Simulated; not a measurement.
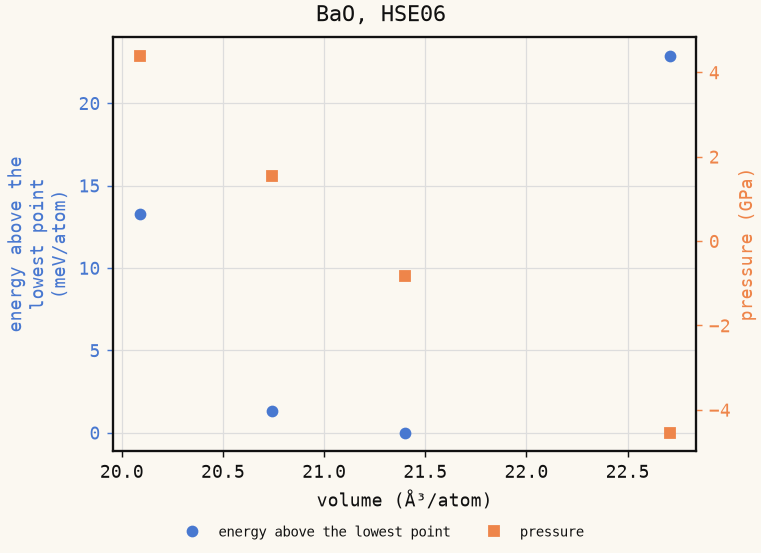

The figure shows the energy above the lowest point and pressure against volume for BaO, space group Fm-3m (No. 225) (one of a set of cubic test structures, which need not be the stable phase).

Method: equation of state of a cubic crystal from periodic Kohn-Sham density functional theory without spin, third-order Birch-Murnaghan fit to the free energies; pressure corrected for the finite basis (development build). Level: HSE06.

structure type rock salt; atoms in cell 2; space group number 225; lattice centring face-centred primitive; k mesh 4×4×4; occupation method Fermi–Dirac; occupation width 0.05 eV; wave cutoff 700 eV; datasets hard PAW; density tolerance 1e-10 eV; bands 17; density cutoff ratio 4; search for lower states default; exchange singularity regularized.

The point at volume 22.05 Å³/atom is left out of the plot. What does the calculation give there?

```
volume (Å³/atom)  energy above the lowest point (meV/atom)  pressure (GPa)
           22.05                                       7.6          -2.849
```

Limits of the calculation: modest k-mesh, values are not fully converged in k; pseudopotentials made with PBE, not this functional.
